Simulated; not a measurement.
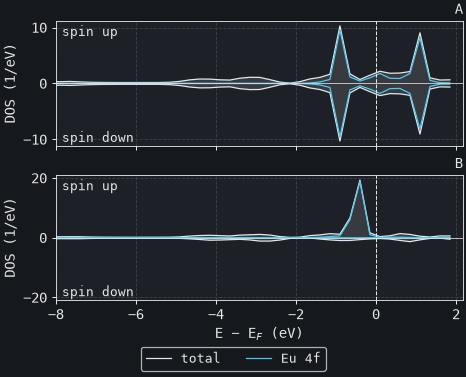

Spin-resolved densities of states of EuGe2, space group P1 (No. 1), 3 atoms in the cell, in two magnetic states on the same cell (spin down negative; each from its own Fermi level; a run without spin polarisation is drawn as two equal halves). Computed with an electronic-structure code: DFT with r2SCAN, PAW plane waves, spin-polarised, 5×5×4 k mesh, 500 eV cutoff, Methfessel-Paxton smearing of 0.06 eV.

Question: Which panel is which state: non-magnetic and ferromagnetic?

Answer: A is non-magnetic (metal); B is ferromagnetic (net moment 6.9 μB, local moments 7.1 μB in all, metal). Unequal spin channels mark a net moment; equal ones mean that moments cancel or are absent.

Question: Which of these states is lowest in energy?

Answer: The ferromagnetic one; the non-magnetic state lies 2508 meV an atom higher. Other orders weren't compared here.

The structure was built from a prototype or by substitution, so it need not be a known phase. The atoms aren't at rest in this cell (largest force 4.2 eV/Å), so the relaxed material can differ. Spin-orbit coupling is left out, which matters for Eu.

Of two timed runs behind this (inputs of 3 atoms), the shorter took 66 s of wall time and the longer 3.9 min, on one thread (processor not recorded). The program was a development build.
